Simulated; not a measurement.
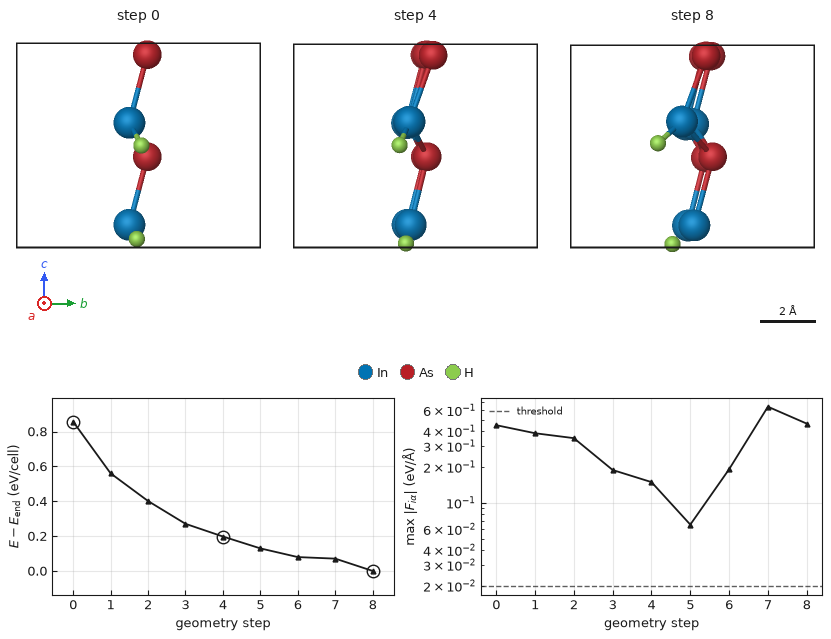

Frames of a relaxation of a wire of composition In9As9H4, marked on the history of the run. The picture is a ball-and-stick view of the cell of the calculation, with the vacuum cut short (origin shifted), seen along the a axis.

Case: armchair ribbon, 9 formula units a period, edges capped with H.

All numbers below come from DFT PBE, scalar-relativistic, plane waves, PAW.

Input file:
```yaml
crystal:
  lattice:
    - [29.4, 0.0, 0.0]
    - [0.0, 10.0, 0.0]
    - [0.0, 0.0, 7.5513126876]
  atoms:
    - { symbol: In, position: [0.7965817968, 0.466904714, 0.3333333333] }
    - { symbol: In, position: [0.6482908984, 0.466904714, 0.3333333333] }
    - { symbol: In, position: [0.7224363476, 0.466904714, 0.8333333333] }
    - { symbol: In, position: [0.5, 0.466904714, 0.3333333333] }
    - { symbol: In, position: [0.5741454492, 0.466904714, 0.8333333333] }
    - { symbol: In, position: [0.3517091016, 0.466904714, 0.3333333333] }
    - { symbol: In, position: [0.4258545508, 0.466904714, 0.8333333333] }
    - { symbol: In, position: [0.2034182032, 0.466904714, 0.3333333333] }
    - { symbol: In, position: [0.2775636524, 0.466904714, 0.8333333333] }
    - { symbol: As, position: [0.7224363476, 0.533095286, 0.1666666667] }
    - { symbol: As, position: [0.7965817968, 0.533095286, 0.6666666667] }
    - { symbol: As, position: [0.5741454492, 0.533095286, 0.1666666667] }
    - { symbol: As, position: [0.6482908984, 0.533095286, 0.6666666667] }
    - { symbol: As, position: [0.4258545508, 0.533095286, 0.1666666667] }
    - { symbol: As, position: [0.5, 0.533095286, 0.6666666667] }
    - { symbol: As, position: [0.2775636524, 0.533095286, 0.1666666667] }
    - { symbol: As, position: [0.3517091016, 0.533095286, 0.6666666667] }
    - { symbol: As, position: [0.2034182032, 0.533095286, 0.6666666667] }
    - { symbol: H, position: [0.846151156, 0.5111559023, 0.2219096391] }
    - { symbol: H, position: [0.153848844, 0.5111559023, 0.2219096391] }
    - { symbol: H, position: [0.8398837657, 0.4944390755, 0.7640023076] }
    - { symbol: H, position: [0.1601162343, 0.4944390755, 0.7640023076] }
basis:
  ecutwfc: 420
kpoints:
  mp_grid: { grid: [1, 1, 5] }
hamiltonian:
  xc: pbe
scf:
  occupations: { method: gaussian, width: 0.05 }
output:
  forces: true
  stress: true
  eigenvalues: true
  populations: true
  write_density: true
  write_potential: true
  elf: true
  volumetric_format: npy
relax:
  adjacent_minimum: "off"
  f_tol: 0.02
  max_steps: 45
  cell: { fix: [a, b, alpha, beta, gamma], stress_tol: 0.03 }
```

Launched with:
```bash
dft run input.yaml --threads 4 --pin off --max-ram 11264MiB --backend cpu --events-out ev --progress --plain --runs-dir out
```

**What happens along the run?**

The run was cut off at its time limit before it had confirmed the relaxation, so the last structure need not be the relaxed one. The largest moves relative to the centre of the atoms, 1.44 Å, are those of H19 and H20. By element the largest moves are H 1.44 Å, As 0.42 Å, In 0.41 Å. Along the periodic axis the drawn cell goes c 7.551 → 7.486 Å (−0.9 %). Near-neighbour distances that change, for instance: In3–As11 2.603 → 2.649 Å, In3–As10 2.603 → 2.624 Å, As11–H21 1.520 → 1.502 Å, In1–H19 1.740 → 1.725 Å. Bond angles that change, for instance: In9–As18–H22 113.8° → 95.2°, In8–As18–H22 113.8° → 95.5°, In8–As18–In9 113.8° → 105.3°. The energy falls by 0.857 eV per cell of the calculation in 8 geometry steps. The largest force component goes from 0.45 to 0.46 eV/Å. The run took 8.9 min on 4 threads of Arm Neoverse V1, with other jobs on the host, peak memory 4.4 GiB. From step 0 to 4: H atoms move most (0.69 Å), energy −0.659 eV per cell of the calculation. From step 4 to 8: H atoms move most (0.78 Å), energy −0.197 eV per cell of the calculation.
